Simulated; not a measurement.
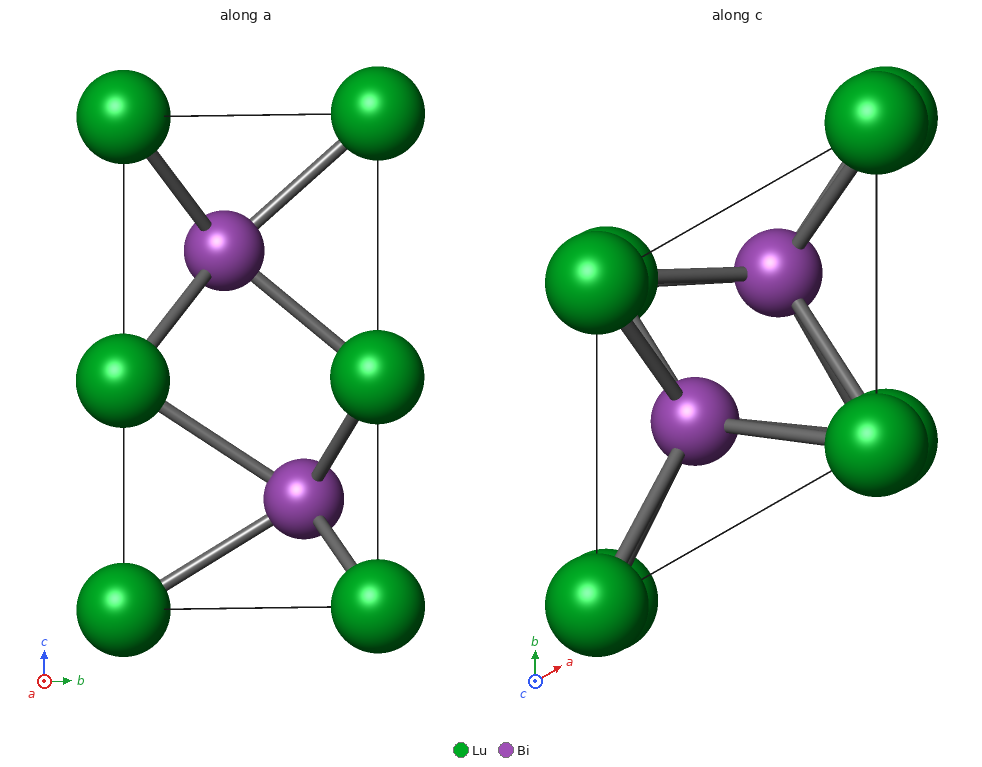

We look at a ball-and-stick model of the crystal along the a axis and along the c axis. One unit cell is framed, with atoms on its boundary repeated.

LuBi, a = 4.39 Å, b = 4.39 Å, c = 7.39 Å, α = 88.64°, β = 88.66°, γ = 60.21°.

The numbers come from DFT PBE, scalar-relativistic, plane waves, PAW, using a kinetic-energy cutoff of 420 eV, k-points about 0.21 Å⁻¹ apart, Gaussian smearing of 0.05 eV, no spin polarisation.

Question: Does it come out as a metal, or with a gap?

Answer: No gap: in this calculation bands cross the Fermi level.

Question: How far is the cell from zero pressure?

Answer: The computed pressure is 1.6 GPa (compressed: it would expand). The stress isn't hydrostatic: its largest component is 2.2 GPa in size.

The structure comes from a structure type filled with these elements by a generator (whether the compound takes this form wasn't checked). The cell was then strained or its atoms displaced on purpose. It was run through an electronic-structure code as a DFT input.

At this level of theory the run's own cell isn't at rest (forces up to 2.0 eV/Å), so its distances can differ from those at equilibrium, the more so the softer the solid.

Time and hardware: the PBE single point behind this (4 atoms in its input) took 65 s on 2 threads of Arm Neoverse V2, with a peak memory of 0.95 GiB. Launch command: `dft run input.yaml --threads 2 --pin off --max-ram 2662MiB --backend cpu --events-out ev --progress --plain --runs-dir out`. The host was shared, so the time is rough. The program was a development build.
